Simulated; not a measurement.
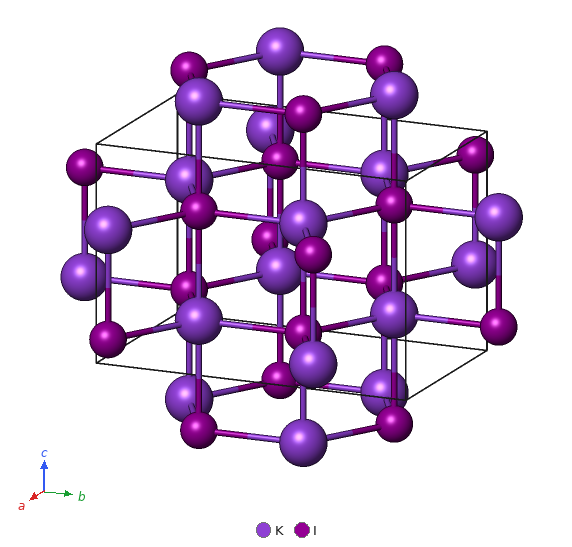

The image is a ball-and-stick drawing of a crystal, viewed slightly off an axis. Lines trace the edges of the conventional unit cell. Atoms of adjacent cells appear where they bond to atoms in the box.

KI, space group Cmcm (No. 63), a = 6.190 Å, b = 10.461 Å, c = 7.039 Å, α = 90.00°, β = 90.00°, γ = 90.00°. The initial geometry was a structure type filled with these elements by a generator (whether the compound takes this form wasn't checked). The cell was then strained or its atoms displaced on purpose. It was run through an electronic-structure code as a DFT input.

This one geometry was computed with an electronic-structure code (DFT, plane waves, PAW) at three levels of theory: PBE, r2SCAN and HSE06. It was relaxed with r2SCAN and then strained.

### How does the band gap change with the level of theory?

PBE: a gap of 3.76 eV, direct; r2SCAN: a gap of 4.33 eV, direct; HSE06: a gap of 4.71 eV, direct.

### Collect the results in a table.

| level | cutoff (eV) | k-mesh of the run's cell | gap (eV) | pressure (GPa) |
| --- | --- | --- | --- | --- |
| PBE | 420 | 6×6×4 | 3.76 | 0.0 |
| r2SCAN | 500 | 6×6×4 | 4.33 | -0.2 |
| HSE06 | 420 | 6×6×4 | 4.71 | -0.1 |

Gaps are taken on the k-mesh, the band path or extra points of each run.

Wall times with 4 atoms in the input: PBE single point, 3.9 s; r2SCAN single point, 9.8 s; HSE06 single point, 6.6 min. They ran on 4 threads of Arm Neoverse V2. Launch command: `dft run input.yaml --threads 4 --pin off --max-ram 4608MiB --backend cpu --events-out ev --progress --plain --runs-dir out`. This isn't a like-for-like benchmark. The hosts were shared with other jobs. The program was a development build.
